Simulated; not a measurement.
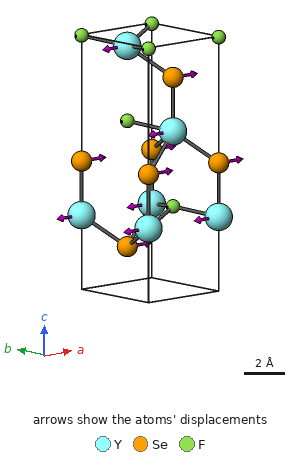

The lowest optical mode of a crystal of YSeF (a generated structure), space group R3m (No. 160), at the zone centre. The purple arrows give the relative displacements of the atoms. A ball-and-stick model of the conventional cell (3 times the calculation's cell), seen from a free direction. Lengths and directions refer to the drawn axes.

Method: DFT PBE+D3(BJ), scalar-relativistic, plane waves, PAW. Set-up: plane-wave cutoff 420 eV; k-point mesh 6 × 6 × 6; occupations fixed; no spin polarisation.

Frequencies are those without the non-analytic (LO–TO) term.

> Is the structure stable against all modes at this point?

Yes: this softest mode has a real frequency, and so have all others here. That speaks for this wave vector alone: the rest of the zone isn't judged here. This is the E mode (doubly degenerate; one member of the set is drawn) at 152 cm⁻¹, the lowest optical level, infrared- and Raman-active by symmetry. The Se sublattice moves against the Y and F sublattices, along a; the kinetic energy is shared as Se 54 %, Y 46 %. Its infrared intensity is 7.6 (D/Å)²/amu for the set.

Time and hardware: the PBE+D3(BJ) phonon run behind this took 7 min on one thread of Arm Neoverse V1, with a peak memory of 0.74 GiB. The command was `dft run input.yaml --threads 1 --pin off --max-ram 2560MiB --backend cpu --events-out ev --progress --plain --runs-dir out`. The host was shared with other jobs. The program was a development build.
